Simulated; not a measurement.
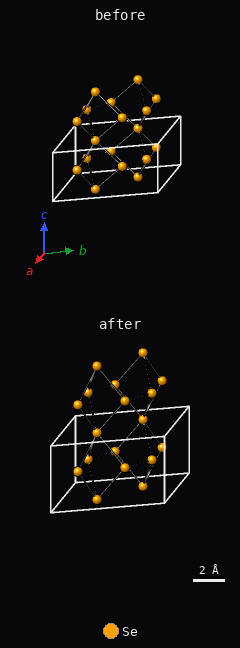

The structure of solid Se (a generated structure, set up in P6/mmm) (coarse preliminary run) before (top) and after (bottom) a relaxation, at one scale.

A ball-and-stick model of the cell of the calculation, repeated 1 × 1 × 2 with one cell outlined, seen slightly off an axis.

Theory: DFT PBE, scalar-relativistic, plane waves, PAW. (plane-wave cutoff 420 eV; k-point mesh 3 × 3 × 6; occupations gaussian; smearing width 0.1 eV; no spin polarisation; cell and atoms relaxed; force threshold 0.04 eV/Å; at most 70 steps)

**What changed between the two?**

The largest moves relative to the cell, 0.071 Å, are those of Se atoms. The drawn cell changes as follows: a = b 7.178 → 7.759 Å (+8.1 %), c 3.271 → 4.485 Å (+37.1 %); the volume changes by +60.2 %. Near-neighbour distances that change, for instance: Se–Se 3.271 → 4.485 Å, Se–Se 2.419 → 2.911 Å, Se–Se 2.362 → 2.624 Å. Bond angles that change, for instance: Se–Se–Se 85.1° → 100.8°, Se–Se–Se 79.3° → 67.0°, Se–Se–Se 136.8° → 142.8°. The space group stays P6/mmm (No. 191). Over 12 accepted moves (15 points after the start) the energy falls by 1031 meV per atom. The largest force component goes from 1.7 to 0.028 eV/Å. Pressure: 48.02 GPa at the start and −0.11 GPa at the end. The line search rejected the trial step at point 12 of the run, counted from 0. The SCF was repeated twice at an unchanged geometry on a basis and grid sized afresh for the cell, which shifted the energy by 11.6 meV per atom at most. Cost: 2.9 min on 1 thread of Arm Neoverse V2, with other jobs on the host, peak memory 0.53 GiB.
